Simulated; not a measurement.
System: rocksalt RbBr, space group Fm-3m, 2 atoms in the primitive cell, relaxed with r2SCAN; unstrained, cubic a = 6.922 Å. The cell is strained along z with the other two lengths held; symmetry fixes the atoms. Points keep the names and reduced coordinates of the unstrained primitive cell. Computed with an electronic-structure code: PBE, built-in PAW set, no spin polarisation, no spin-orbit coupling, 6×6×6 k mesh, 420 eV cutoff, Fermi-Dirac smearing of 0.02 eV.

At 0 % the lowest conduction levels at the points plotted lie 4.29 eV (Γ), 5.64 eV (X [001]), 5.64 eV (X [100]/[010]) and 6.74 eV (L) above the valence top at Γ.

> How does each level move from −3 % to +2.5 %?

Γ falls by 0.12 eV, X [001] rises by 0.11 eV, X [100]/[010] rises by 0.05 eV and L falls by 0.12 eV. Straight lines through the points have slopes of −21 at Γ, +20 at X [001], +9 at X [100]/[010] and −22 at L (meV for each 1 % of strain). The lowest is the one at Γ, over the whole range, so among these points the gap stays direct.

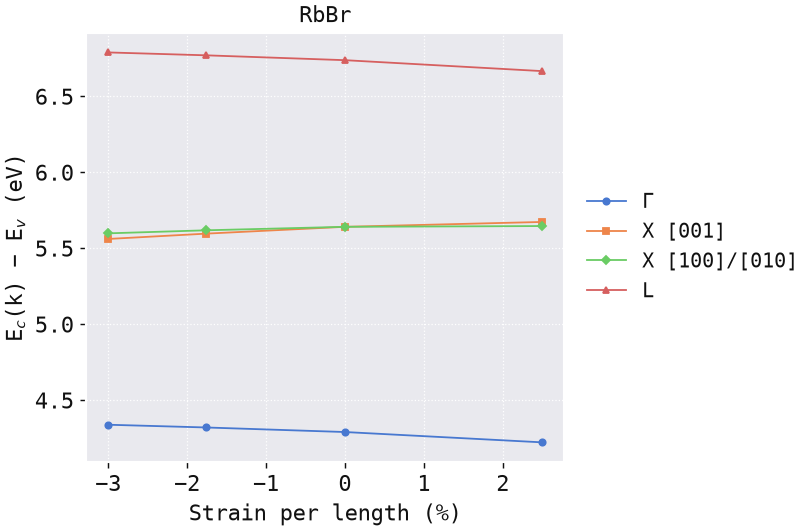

Lowest conduction level at each named k point, counted from the valence-band top at Γ. The names follow the standardised cell of this lattice; in reduced coordinates of the cell that was run, L is (0.5, 0.5, 0.5).

| strain | Γ (eV) | X [001] (eV) | X [100]/[010] (eV) | L (eV) |
| --- | --- | --- | --- | --- |
| −3 % | 4.34 | 5.56 | 5.60 | 6.79 |
| −1.76 % | 4.32 | 5.60 | 5.62 | 6.77 |
| 0 % | 4.29 | 5.64 | 5.64 | 6.74 |
| +2.5 % | 4.22 | 5.67 | 5.65 | 6.67 |

The strain splits the threefold valence top at Γ, and levels count from its highest part. Spin-orbit coupling is left out, which matters for Br. LDA, GGA and most meta-GGA functionals understate gaps.

Timing: 4 timed runs behind this (PBE single point; inputs of 2 atoms) needed 0.71 to 3 s of wall time each, on 2 to 4 threads of Arm Neoverse V2 (where recorded). Launch command of the longest: `dft run input.yaml --threads 2 --pin off --max-ram 2211MiB --backend cpu --events-out ev --progress --plain --runs-dir out`. Some hosts were shared, so the times are rough. The program was a development build.
